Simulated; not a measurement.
## Electronic structure of Al$_{2}$O$_{3}$ in real space

Input

```
crystal:
  lattice:
    - [2.7707779594, 0.0, 0.0]
    - [0.0, 3.37807448, 0.0]
    - [0.0, 0.0, 7.0287072938]
  atoms:
    - { symbol: Al, position: [0.743173761, 0.8589815833, 0.8232046871] }
    - { symbol: Al, position: [0.7431297371, 0.8144002448, 0.2928108783] }
    - { symbol: Al, position: [0.2431738728, 0.3589852018, 0.5544747868] }
    - { symbol: Al, position: [0.2431293817, 0.3144074248, 0.0848504159] }
    - { symbol: O, position: [0.2431348652, 0.792450635, 0.4322075959] }
    - { symbol: O, position: [0.2430905488, 0.8114149403, 0.1068690669] }
    - { symbol: O, position: [0.7431743523, 0.1510764189, 0.6198955921] }
    - { symbol: O, position: [0.2431697025, 0.6510957636, 0.7577627617] }
    - { symbol: O, position: [0.7431316019, 0.2924769083, 0.945446643] }
    - { symbol: O, position: [-0.2569078233, 0.311410879, 0.2707775723] }
kpoints:
  mp_grid: { grid: [11, 9, 5] }
scf:
  occupations: { method: fermi_dirac, width: 0.02 }
hamiltonian:
  xc: pbe
  pseudopotentials: { kind: paw }
output:
  forces: true
  stress: true
  populations: true
  efg:
    quadrupole_moments_barn: { Al: 0.1466, O: -0.02558 }
    contact_densities: true
  write_density: true
  write_potential: true
  elf: true
  volumetric_format: npy
relax:
  f_tol: 0.02
  max_steps: 60
```

Run with:

```sh
dft run input.yaml --threads 4 --pin off --max-ram 8192MiB --backend cpu --events-out ev --progress --plain --runs-dir out
```

Below, planes, directions and counts refer to the conventional cell (a = 2.77 Å, b = 7.03 Å, c = 3.38 Å, α = 90.00°, β = 90.00°, γ = 90.00°).

The fields are those of the relaxed geometry.

Space group Pmn2₁; computed pressure about 127 GPa in this cell.

Theory: DFT, PBE, plane-wave PAW, default files, scalar-relativistic.

Core electrons are frozen (PAW), and the valence fields are smoothed inside the atomic spheres.

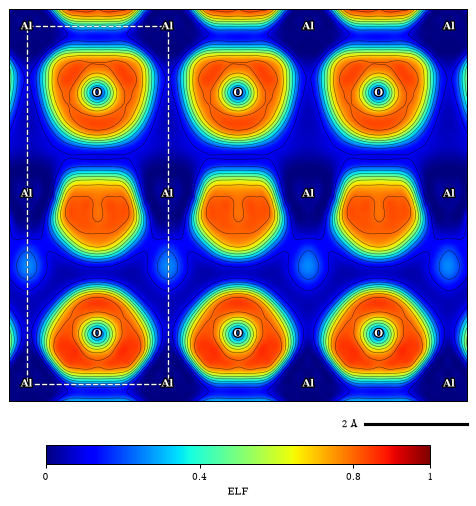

Figure 1. ELF on the (001) plane of the conventional cell.

> What do the fields say about this system?

- The section cuts through Al and O sites.
- Atoms just off the plane (O, 0.6 Å away) can leave unmarked features too.
- Al–O (1.70 Å): the ELF peaks at about 0.85 in the valence shell of O, 0.6 Å from its nucleus, and is about 0.85 at the midpoint.

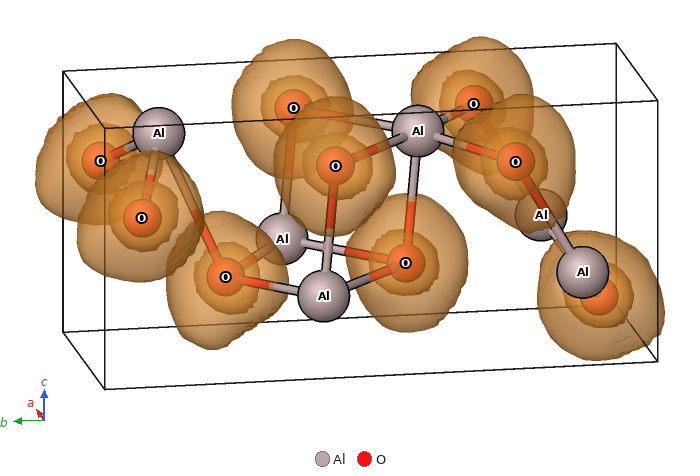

Figure 2. Isosurface of the electron localisation function at 0.75 (orange), seen at an oblique angle. Only the valence region is drawn (cores and ρ < 0.01 e/Å³ removed). Sticks mark near contacts.

> Identify the bonds, lone pairs and shells in this picture.

At this value the surface marks out six regions on O in which the atom's valence shell and bonds are merged, counted in one cell of 10 atoms. Any copies at cell faces, edges or corners count once.


Al–O (1.62 Å): the ELF peaks at about 0.85 in the valence shell of O, 0.7 Å from its nucleus, and is about 0.85 at the midpoint. Al–O (1.69 Å): the ELF peaks at about 0.85 in the valence shell of O, 0.7 Å from its nucleus, and is about 0.80 at the midpoint.

> Metal or insulator at this level of theory?

It is gapped, with a Kohn–Sham gap of 5.9 eV on the k-point mesh (the band edges may lie off the mesh, which would make the gap smaller).

The run behind this (10 atoms in its input) needed 48 s on 4 threads of Arm Neoverse V2, with a peak memory of 0.78 GiB. The host was shared with other jobs. The program was a development build.
